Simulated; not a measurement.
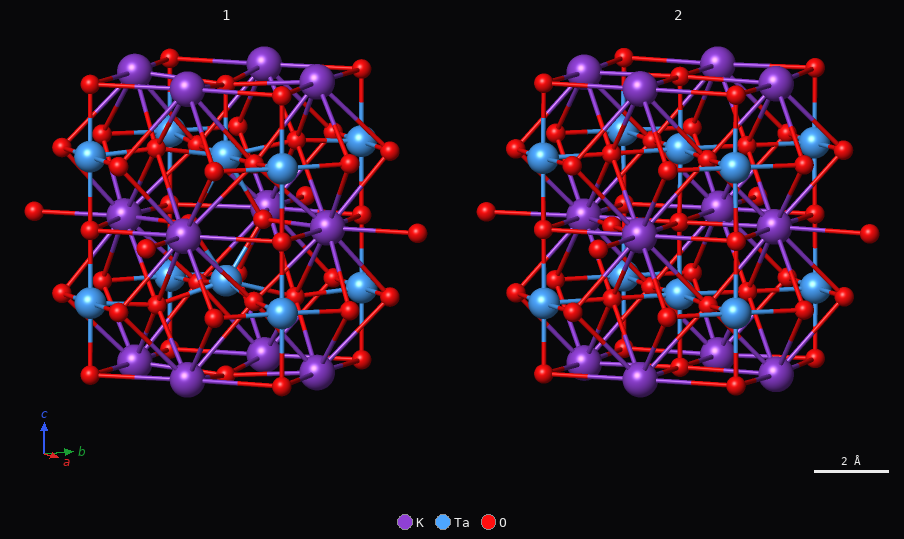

Two geometries of a defect cell of composition K$_{8}$Ta$_{8}$O$_{25}$ (cell charge −2), drawn at one scale. One is the start of a relaxation, the other its converged end. A ball-and-stick model of the atoms within 5.8 Å of the atom that moves most (axes of the cell of the calculation (origin shifted)), seen slightly off an axis.

Computed with DFT, PBEsol, PAW, plane waves. Settings: plane-wave cutoff 420 eV; k-point mesh 1 × 1 × 1; mesh shifted by (0.25, 0.25, 0.25); no spin polarisation; atoms relaxed in a fixed cell; force threshold 0.03 eV/Å; at most 80 steps.

Which one is relaxed?

Structure 1 is the relaxed one. An O atom moves most: 1.05 Å along +b. Largest moves by element: O 1.05 Å, Ta 0.37 Å, K 0.23 Å. The lattice vectors keep their values. Among the contacts that change: K–O 2.778 → 3.834 Å, K–O 2.819 → 3.839 Å, O–Ta 2.801 → 1.948 Å, O–Ta 2.849 → 2.101 Å. New near contacts form, among them: O–Ta (2.80 → 1.95 Å), O–Ta (2.85 → 2.10 Å). Near contacts open, among them: K–O (2.78 → 3.83 Å), K–O (2.82 → 3.84 Å). Bond angles that change, for instance: Ta–O–Ta 178.3° → 115.1°, K–O–K 179.6° → 128.4°, O–Ta–O 89.8° → 138.8°. Over 13 geometry steps the energy falls by 7.992 eV per cell of the calculation. Largest force component: 4.8 eV/Å at the start, 0.017 eV/Å at the end. The run took 50 s on 7 threads of Arm Neoverse-V2, peak memory 1.1 GiB.

Limits of the set-up: the periodic images lie only 8.0 Å apart, so the values are limited by the cell's size; the cell is charged, on a uniform background, and energies carry no finite-size correction.
